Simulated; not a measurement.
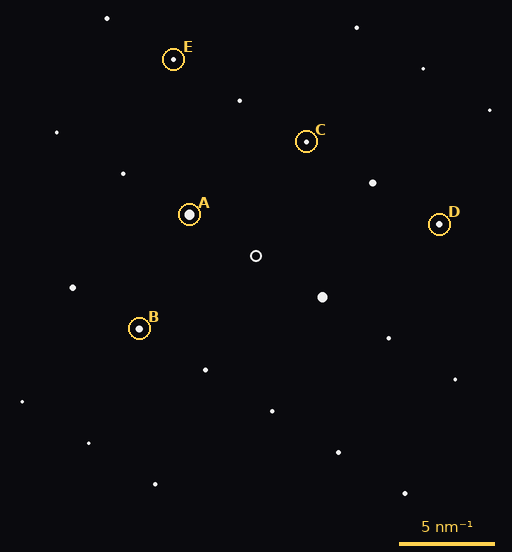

Kinematic zone-axis pattern, calculated for 200 keV electrons with B = 0.3 Å². The zone axis points towards the electron source and the pattern is seen from the source side.

P, space group Cmcm (No. 63), a = 2.572 Å, b = 7.297 Å, c = 3.344 Å. Structure: coordinates from a relaxation with DFT, LDA (PW92), plane waves (420 eV) with PAW, scalar-relativistic; the starting structure was generated, so it need not be a known form of this composition.

Spot A is indexed -1 1 0 and spot B -1 -1 2.

Index the other marked spots.

C = A − B = 0 2 -2 (d = 1.520 Å). D = −A − B = 2 0 -2 (d = 1.020 Å). E = 3A − B = -2 4 -2 (d = 0.890 Å).

Give [uvw].

The cross product of A and B is parallel to [111]; every spot obeys hu + kv + lw = 0.

What are the spacings of A and B and the angle between them?

d(A) = 2.426 Å, d(B) = 1.377 Å, and the angle is 63.8°.

The run behind this (2 atoms in its input) took 69 s on 2 threads (processor not recorded). The program was a development build.
